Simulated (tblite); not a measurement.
## Run report: GeSe, single-point calculation

- system: GeSe (2 atoms in the cell)
- method: with the settings of its input (tblite 0.8.0)

The structure was built on a prototype by a generator. The geometry comes from this level: r2SCAN. It belongs to a series of runs on one base structure; here: temperature = 0.001.

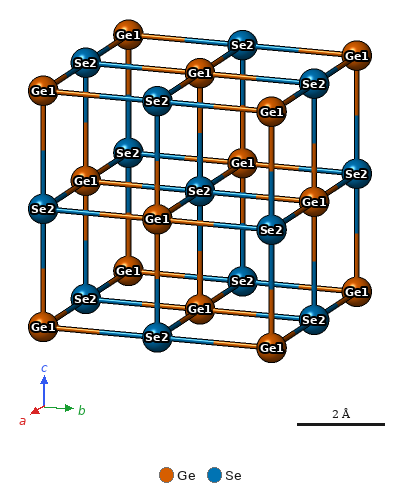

Fig. 1: The input geometry (ball-and-stick view of the cell 4 times as large as that of the calculation, set on its symmetry axes, seen slightly off an axis; atoms are numbered from 1 in the order of the input). An atom can appear more than once, as a periodic image.

### The input
```python
import json
from ase import Atoms
from ase.build import make_supercell
from ase.units import Bohr, GPa, Hartree
from tblite.interface import Calculator

atoms = Atoms(['Ge', 'Se'],
              cell=[[0.0, 2.81089056, 2.81089056], [2.81089056, 0.0, 2.81089056], [2.81089056, 2.81089056, 0.0]],
              scaled_positions=[[0.0, 0.0, 0.0], [0.5, 0.5, 0.5]],
              pbc=True)
cluster = make_supercell(atoms, [[-2, 2, 2], [2, -2, 2], [2, 2, -2]])
calc = Calculator('GFN1-xTB', cluster.numbers, cluster.positions / Bohr, lattice=cluster.cell[:] / Bohr, periodic=cluster.pbc)
calc.set('temperature', 0.001 / Hartree)
calc.set('max-iter', 150)
res = calc.singlepoint()
levels = res.get('orbital-energies') * Hartree
nv = round(res.get('orbital-occupations').sum() / 2)
cells = len(cluster) // len(atoms)
out = {'energy_per_cell': res.get('energy') * Hartree / cells, 'homo': levels[nv - 1], 'lumo': levels[nv],
       'stress': (-res.get('virial') * Hartree / cluster.get_volume() / GPa).tolist(), 'charges': res.get('charges')[:len(atoms)].tolist(), 'electrons': 2 * nv / cells}
json.dump(out, open('results.json', 'w'))
for key, value in out.items():
    print(key, value)
```

Launch command:
```bash
python run.py
```

### Log
```
------------------------------------------------------------
  cycle        total energy    energy error   density error
------------------------------------------------------------
      1     -160.1415969122  -1.5963419E+02   2.1232447E-01
      2     -157.9593616068   2.1822353E+00   3.8033993E-01
      3     -160.9731399000  -3.0137783E+00   5.9513422E-02
      4     -160.9613871917   1.1752708E-02   1.9789814E-02
      5     -160.9765595196  -1.5172328E-02   4.2941918E-03
      6     -160.9705415483   6.0179713E-03   7.0555757E-03
      7     -160.9774495917  -6.9080434E-03   1.4054131E-04
      8     -160.9774498274  -2.3573523E-07   8.1250538E-05
      9     -160.9774497097   1.1770140E-07   5.7761192E-05
     10     -160.9774498968  -1.8714834E-07   1.8032667E-05
------------------------------------------------------------

 total:                                   4.479 sec
energy_per_cell -136.8881103237926
homo -8.176744625062645
lumo -7.802502803622279
stress [[-4.7731973813429, -3.379924863789548e-12, 3.399610624243502e-12], [-3.3799956725607006e-12, -4.773197381347213, -3.135891007725491e-12], [3.399647853152358e-12, -3.1361250636380824e-12, -4.773197381350752]]
charges [0.05203769572190531, -0.052015969950404056]
electrons 10.0
```

### Summary

| quantity | value |
| --- | --- |
| outcome | converged |
| space group (tolerance 0.01 Å) | Fm-3m (225) |
| electrons treated | 10 |
| total energy | −136.8881 eV |
| band gap | 0.37 eV |
| pressure | −4.77 GPa |
| hardware | 1 thread of Arm Neoverse V2, 24 GiB of memory available, shared host |
| wall time | 5 s |
| peak memory | 0.14 GiB |

### Notes

Settings chosen away from the usual ones: temperature = 0.001.
